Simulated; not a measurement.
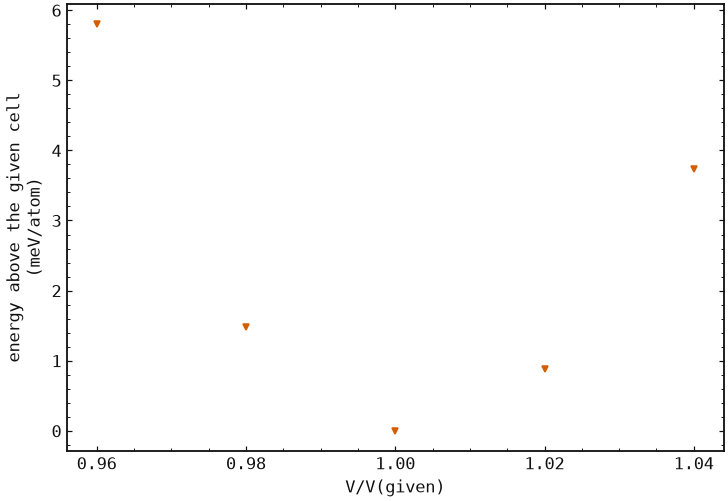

Plotted: energy above the given cell against V/V(given) for ZrS₂, space group P-3m1 (No. 164) (cell built by us, not taken from a database).

Cell as given: a = 3.608 Å, b = 3.608 Å, c = 5.571 Å, α = 90.00°, β = 90.00°, γ = 120.00°; 3 atoms.

Method: plane-wave density functional theory, PAW datasets, Gaussian smearing 0.05 eV: equation of state, the given zero-pressure cell scaled in volume with shape and atoms relaxed (as far as symmetry leaves them free). Level: revPBE with D3(BJ), no spin polarisation. The state reached is without moments.

- exact exchange fraction: 0
- fraction rule: fixed
- exchange screening: 0 1/Å
- wave cutoff: 420 eV
- k mesh: 8×8×4

V(given) is 20.94 Å³/atom.

The numbers behind the figure:

```json
{"V/V(given)": "0.96", "energy above the given cell (meV/atom)": "5.80"}
{"V/V(given)": "0.98", "energy above the given cell (meV/atom)": "1.48"}
{"V/V(given)": "1.00", "energy above the given cell (meV/atom)": "0.00"}
{"V/V(given)": "1.02", "energy above the given cell (meV/atom)": "0.88"}
{"V/V(given)": "1.04", "energy above the given cell (meV/atom)": "3.74"}
```

Caveats: a gap on the mesh alone may be smaller or close between its points.

Cost: 5 of the runs behind this (inputs of 3 atoms) took 1.7 to 3.5 s of wall time each (median 3.2 s), on 4 threads of Arm Neoverse V1. Launch command: `dft run input.yaml --threads 4 --pin off --max-ram 8192MiB --backend cpu --events-out ev --progress --plain --runs-dir out`. The hosts were shared, and the program was a development build.
